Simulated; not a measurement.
## SnSe: 6 runs along one coordinate

System: SnSe (F-43m, 2 atoms in the cell).
Method: Kohn-Sham DFT of a periodic cell, PBE, built-in PAW, no spin polarisation.

The 6 runs differ only in the geometry, by an even scaling of the cell at fixed fractional positions. The structure was built on a prototype by a generator; it need not be a known phase.

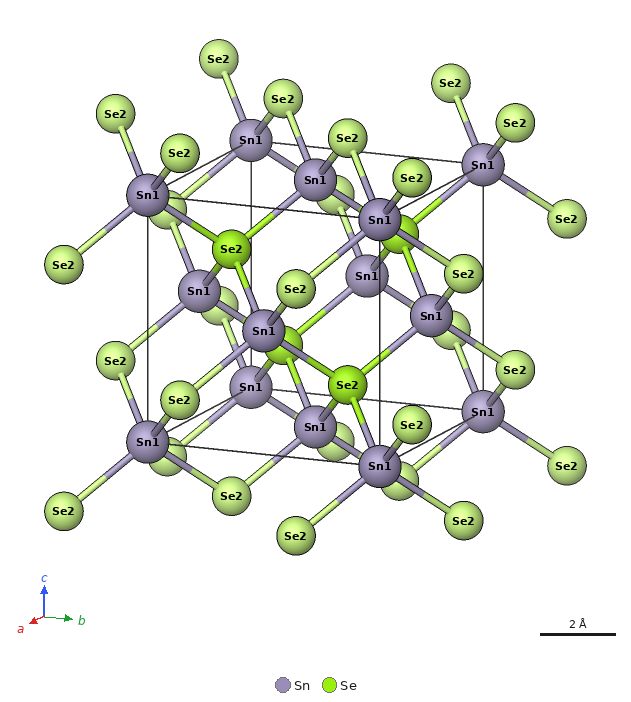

Figure 1. The structure of run 4 (ball-and-stick view of the cell 4 times as large as that of the calculation, set on its symmetry axes, seen slightly off an axis; neighbours outside the cell are drawn fainter; atoms are numbered from 1 in the order of the input).

## Input of run 4
```yaml
crystal:
  lattice:
    - [0.0, 3.4132965485, 3.4132965485]
    - [3.4132965485, 0.0, 3.4132965485]
    - [3.4132965485, 3.4132965485, 0.0]
  atoms:
    - { symbol: Sn, position: [0.0, 0.0, 0.0] }
    - { symbol: Se, position: [0.75, 0.75, 0.75] }
hamiltonian:
  xc: pbe
  pseudopotentials: { kind: paw }
kpoints:
  mp_grid: { grid: [7, 7, 7] }
scf:
  occupations: { method: fermi_dirac, width: 0.05 }
output:
  forces: true
  stress: true
  eigenvalues: true
```

Command:
```bash
dft run input.yaml --threads 2 --pin off --max-ram 5632MiB --backend cpu --events-out ev --progress --plain --runs-dir out
```

Run 2 differs from it as follows:
```diff
-    - [0.0, 3.4132965485, 3.4132965485]
-    - [3.4132965485, 0.0, 3.4132965485]
-    - [3.4132965485, 3.4132965485, 0.0]
+    - [0.0, 3.34501222, 3.34501222]
+    - [3.34501222, 0.0, 3.34501222]
+    - [3.34501222, 3.34501222, 0.0]
```

## Results, with one run withheld

| run | volume per atom (Å³) | free energy per atom, from the lowest run given (meV) | pressure (GPa) | gap on the mesh (eV) |
| --- | --- | --- | --- | --- |
| 1 | 36.648 | 12.71 | 2.05 | 0.13 |
| 2 | 37.428 | ? | ? | ? |
| 3 | 38.207 | 0.00 | 0.60 | 0.25 |
| 4 | 39.767 | 0.26 | −0.62 | 0.36 |
| 5 | 40.547 | 4.58 | −1.15 | 0.40 |
| 6 | 41.326 | 11.35 | −1.63 | 0.45 |

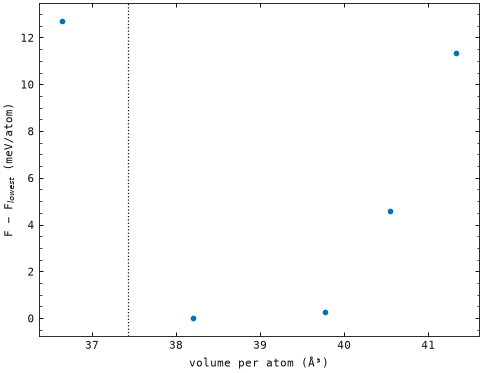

Figure 2. Free energy per atom of the runs given; the dotted line marks run 2.

Estimate the energy of run 2 from the others.

A cubic polynomial in V^(−2/3) (the Birch–Murnaghan form), fitted to the 5 runs given, misses them by under 0.01 meV per atom. With x = V^(−2/3) − 0.08660 Å⁻², it reads F = −1.1379 − 975.55 x + 1.1041e+06 x² − 3.0253e+06 x³ (meV per atom). At run 2 it gives 4.58 meV per atom, and the run itself gives 4.59. The slope of the fit gives a pressure −dF/dV of 1.29 GPa there, and the run prints 1.30 GPa. The fit has its minimum at 38.941 Å³ per atom, where V d²F/dV² gives 30.5 GPa: the bulk modulus at this level, since symmetry fixes the shape and the positions. The gap on the mesh goes, without turning, from 0.13 eV in run 1 to 0.45 eV in run 6; run 2 has 0.19 eV. These are gaps of this functional on this mesh, which can miss the band edges; they aren't the measured gap.

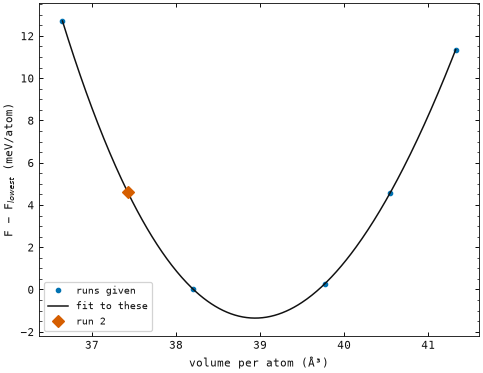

Figure 3. The fit and the withheld run.

## Output, shortened to warnings, some set-up lines, iterations and results (run 2)
```
Basis set: ecut = 420 eV, 1459 PW (Γ), exchange–correlation on 64×64×64 points (8 copies of the dense FFT grid, shifted against one another)
Symmetry: 24 space group operations
k-points: 20 of 343 (time reversal used)
Initial density: superposition of atomic densities (neutral atoms: chi_scale 0, normalization atom), corrected by the library's trained network
[...]
SCF iter   1: F=—  HF=-11493.687209 eV  |F-HF|=—  |Δ(HF+E_count)|=         —  Δρ=2.47e-3  dr2=1.09e-2  ethr=1.77e-3  ⟨swp⟩=6.0  Hψ=1893  notcnv=0
SCF iter   2: F=—  HF=-11493.685093 eV  |F-HF|=—  |Δ(HF+E_count)|=   2.12e-3  Δρ=1.26e-3  dr2=1.91e-3  ethr=3.63e-5  ⟨swp⟩=2.0  Hψ=720  notcnv=0
SCF iter   3: F=—  HF=-11493.684756 eV  |F-HF|=—  |Δ(HF+E_count)|=   3.37e-4  Δρ=4.20e-4  dr2=2.09e-4  ethr=6.37e-6  ⟨swp⟩=2.0  Hψ=478  notcnv=0
SCF iter   4: F=—  HF=-11493.685021 eV  |F-HF|=—  |Δ(HF+E_count)|=   2.66e-4  Δρ=1.53e-4  dr2=1.90e-5  ethr=6.97e-7  ⟨swp⟩=2.0  Hψ=583  notcnv=0
SCF iter   5: F=—  HF=-11493.685028 eV  |F-HF|=—  |Δ(HF+E_count)|=   6.66e-6  Δρ=4.56e-5  dr2=1.23e-6  ethr=6.35e-8  ⟨swp⟩=2.0  Hψ=580  notcnv=0
SCF iter   6: F=-11493.685030 eV  HF=-11493.685029 eV  |F-HF|=9.43e-8  |Δ(HF+E_count)|=   1.51e-6  Δρ=5.97e-6  dr2=3.51e-8  ethr=3.33e-10  ⟨swp⟩=4.6  Hψ=1870  notcnv=0
SCF 1 converged in 6 iterations: F = -11493.685030 eV  dr2 = 3.51e-8
SCF converged after 6 iterations
Free energy (F): -11493.685030 eV
Harris-Foulkes:  -11493.685029 eV  (|F-HF|=9.43e-8)
Internal energy: -11493.682147 eV  (E = F + TS)
E sigma→0 (E₀):  -11493.683588 eV
Entropy (-TS):   -0.002882 eV (-1.441 meV/atom)
Fermi energy:    5.661377 eV
--- Per-component energies (eV) ---
  E_band       = -578.301192
  E_kinetic    = 302.814616
  E_local      = -4111.823157  (includes V_loc(G=0)·N_el)
  E_nonlocal   = -628.821380
  E_hartree    = 2091.365528
  E_xc         = -487.162270
  E_vxc        = -194.038025  (∫ρ·V_xc dr)
  E_paw        = -6043.133421  (= ΣΔE_a)
  E_vpaw       = -129.161976  (= ΣTr[D̂ρ^β])
  E_aug_tail   = -0.000568  (compensation charges beyond the density's cutoff)
  E_ewald      = -2616.921496
  E_smearing   = -0.002882  (= −TS)
  E_closure    = 0.000000  (closes the sum)
  Σ components = -11493.685030   (vs F -11493.685030, Δ=0.00e0)
--- Forces (eV/Å), atoms counted from 1 ---
  atom   1  Sn     0.00000000     0.00000000     0.00000000
  atom   2  Se    -0.00000000     0.00000000    -0.00000000
  max |Σ_I F_I| component: 1.85e-16 eV/Å
--- Stress (GPa, compression-positive) ---
        1.296284       0.000000      -0.000000
       -0.000000       1.296284       0.000000
       -0.000000       0.000000       1.296284
  P = ⅓ Tr σ = 1.2963 GPa (12.963 kbar)
```
